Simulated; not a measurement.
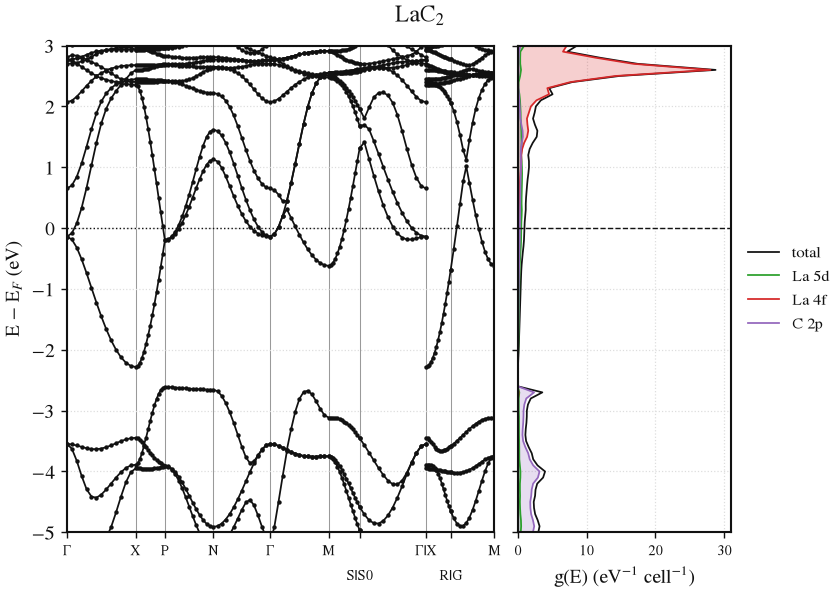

Band structure and density of states. Energies are counted from the Fermi level. The partial curves are projected on Löwdin-orthogonalised atomic shells.

System: LaC₂, space group I4/mmm (No. 139), 3 atoms in the cell, CaC2 type.

Space group I4/mmm (No. 139). a = 3.955 Å, b = 3.955 Å, c = 6.572 Å, α = 90.00°, β = 90.00°, γ = 90.00°
| atom | site | symmetry | x | y | z |
| --- | --- | --- | --- | --- | --- |
| La | 2a | 4/mmm | 0.0000 | 0.0000 | 0.0000 |
| C | 4e | 4mm | 0.0000 | 0.0000 | 0.4021 |

Method: DFT r2SCAN, scalar-relativistic, plane waves, PAW, no spin polarisation, 12×12×12 k mesh, 500 eV cutoff, Gaussian smearing of 0.05 eV.

> Is there a gap at the Fermi level?

A metal: 2 bands cross the Fermi level along this path.

> Which levels at M lie nearest to the Fermi level?

At M the nearest levels lie 0.62 eV below and 2.48 eV above the Fermi level.

> What is the density of states at the Fermi level?

The density of states at the Fermi level is about 0.99 per eV and cell (mean within 0.25 eV), or 0.33 per atom.

> Which states dominate at the Fermi level?

By projected weight, the states within 0.3 eV of the Fermi level are La 5d (55 %) and C 2p (35 %).

Run time: a run of the r2SCAN single point behind this (3 atoms in its input) took 54 s on 2 threads of Intel Xeon Platinum 8259CL (Skylake/Cascade Lake), with a peak memory of 0.82 GiB. The command was `dft run input.yaml --threads 2 --pin off --max-ram 3072MiB --backend cpu --events-out ev --progress --plain --runs-dir out`. The host was shared with other jobs. The program was a development build.
